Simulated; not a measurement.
**ZrO2: density, localisation and related maps**

The calculation's input:

```
crystal:
  lattice:
    - [5.118, 0.0, 0.0]
    - [0.0, 5.1857, 0.0]
    - [-0.8586630598, 0.0, 5.2138671406]
  atoms:
    - { symbol: Zr, position: [0.2755, 0.0397, 0.208] }
    - { symbol: Zr, position: [0.7245, 0.5397, 0.292] }
    - { symbol: Zr, position: [0.7245, 0.9603, 0.792] }
    - { symbol: Zr, position: [0.2755, 0.4603, 0.708] }
    - { symbol: O, position: [0.4487, 0.7581, 0.4801] }
    - { symbol: O, position: [0.5513, 0.2581, 0.0199] }
    - { symbol: O, position: [0.5513, 0.2419, 0.5199] }
    - { symbol: O, position: [0.4487, 0.7419, 0.9801] }
    - { symbol: O, position: [0.0742, 0.3316, 0.3467] }
    - { symbol: O, position: [0.9258, 0.8316, 0.1533] }
    - { symbol: O, position: [0.9258, 0.6684, 0.6533] }
    - { symbol: O, position: [0.0742, 0.1684, 0.8467] }
scf:
  occupations: { method: fixed }
output:
  forces: true
  stress: true
  eigenvalues: true
  write_density: true
  write_potential: true
  elf: true
  volumetric_format: npy
hamiltonian:
  xc: pbesol
basis:
  ecutwfc: 560
kpoints:
  mp_grid: { grid: [4, 4, 4] }
relax:
  f_tol: 0.003
  max_steps: 80
  cell: { stress_tol: 0.05 }
```

Run with:

```sh
dft run input.yaml --threads 4 --pin off --max-ram 8192MiB --backend cpu --events-out ev --progress --plain --runs-dir out
```

Below, planes, directions and counts refer to the conventional cell (a = 5.13 Å, b = 5.21 Å, c = 5.30 Å, α = 90.00°, β = 99.61°, γ = 90.00°).

The fields are those of the relaxed geometry.

Space group P2₁/c; a generated structure, not necessarily the stable one.

These are results of DFT PBEsol, scalar-relativistic, plane waves, PAW, not measurements.

In a PAW calculation such maps are meaningful between the atoms, not at the nuclei.

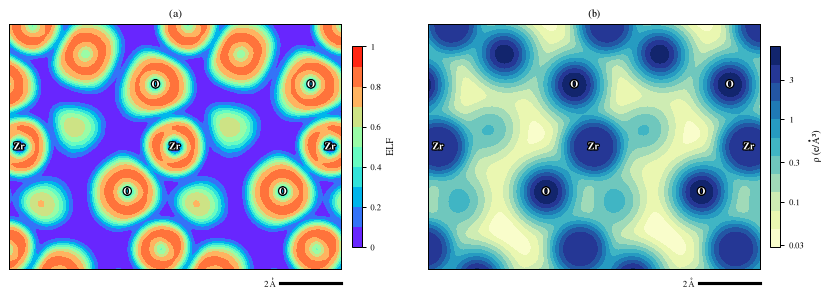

Figure 1. (a) ELF; (b) valence pseudo-density on the (011) plane of the conventional cell.

Question: Describe what can be read from this map.

Answer:
- The section cuts through Zr and O sites.
- Atoms just off the plane (Zr, 0.3 Å away and O, 0.3 Å away) can leave unmarked features too.
- Zr–O (2.15 Å): the density is about 0.6 e/Å³ at the midpoint; the ELF peaks at about 0.85 in the valence shell of O, 0.6 Å from its nucleus, and drops to about 0.20 between the two atoms (no localised pair shows between them).
- Between the atoms the lowest density in this plane is 0.03 e/Å³.
- The features right at Zr lie inside the PAW spheres, where the map follows smoothed inner orbitals and isn't to be read closely.

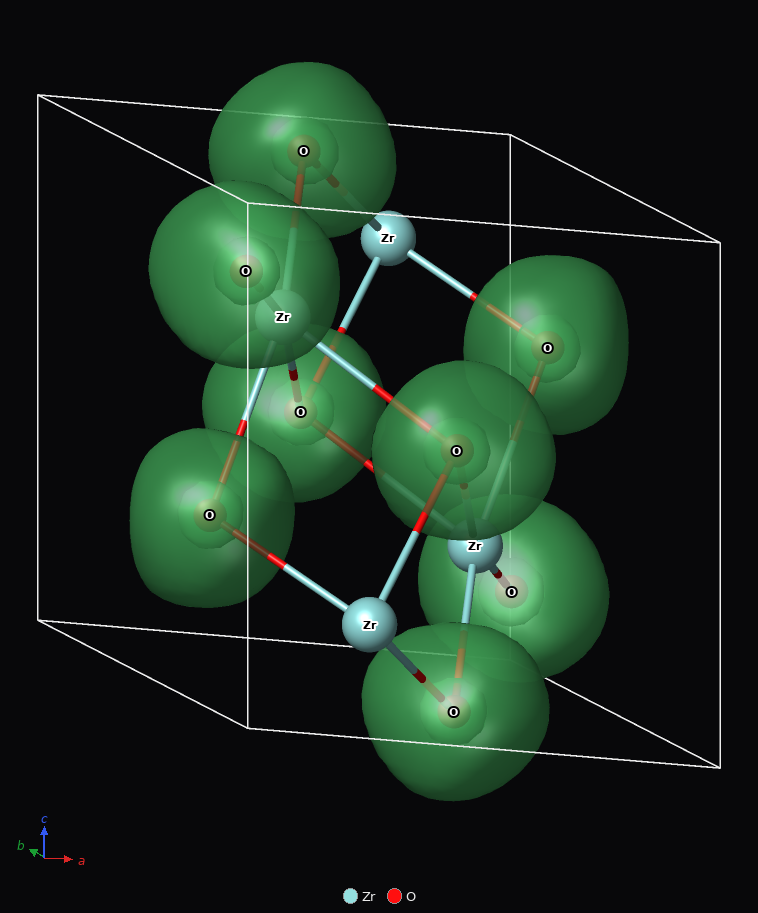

Figure 2. Isosurface of the electron localisation function at 0.65 (green), seen slightly off an axis. Only the valence region is drawn (cores and ρ < 0.01 e/Å³ removed). Sticks mark near contacts.

Question: Identify the bonds, lone pairs and shells in this picture.

Answer: The surface consists of eight regions wrapped around O (the valence shell of each), counted in one cell of 12 atoms. Regions shared between cells count once. Profiles from the grid: Zr–O (2.05 Å): the ELF peaks at about 0.80 in the valence shell of O, 0.6 Å from its nucleus, and drops to about 0.25 between the two atoms (no shared electron pair shows on this line).

Question: Does the calculation make it a metal, or give it a gap?

Answer: It is gapped, with a Kohn–Sham gap of 3.6 eV on the k-point mesh, an upper bound to the gap of this method.

The PBEsol cell relaxation behind this (12 atoms in its input) took 28 s of wall time on 4 threads of Intel Xeon 6975P-C (Granite Rapids), with a peak memory of 0.85 GiB. The host was shared, so the time is rough. The program was a development build.
